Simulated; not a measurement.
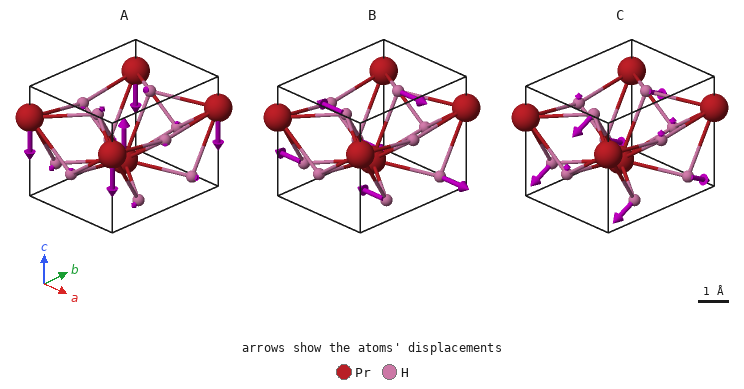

Modes of a crystal of PrH₃ (a generated structure), space group Pmmn (No. 59), at the zone centre. The purple arrows give the relative displacements of the atoms. The picture is a ball-and-stick view of the cell of the calculation, seen from a free direction.

Method: DFT PBE, scalar-relativistic, plane waves, PAW; 4f electrons in the core of a trivalent norm-conserving potential.

Frequencies are those without the non-analytic (LO–TO) term.

**Which are infrared-active and which Raman-active?**

A is A_g, Raman-active by symmetry (120 cm⁻¹). B is A_u, silent by symmetry (neither infrared- nor Raman-active) (906 cm⁻¹). C is B₁u, infrared-active by symmetry (1097 cm⁻¹). The crystal has a centre of inversion, so no mode is both.

The PBE phonon run behind this took 31 min of wall time on one thread of Intel Xeon at 2.7 GHz, with a peak memory of 2.2 GiB. The host was shared, and the program was a development build.
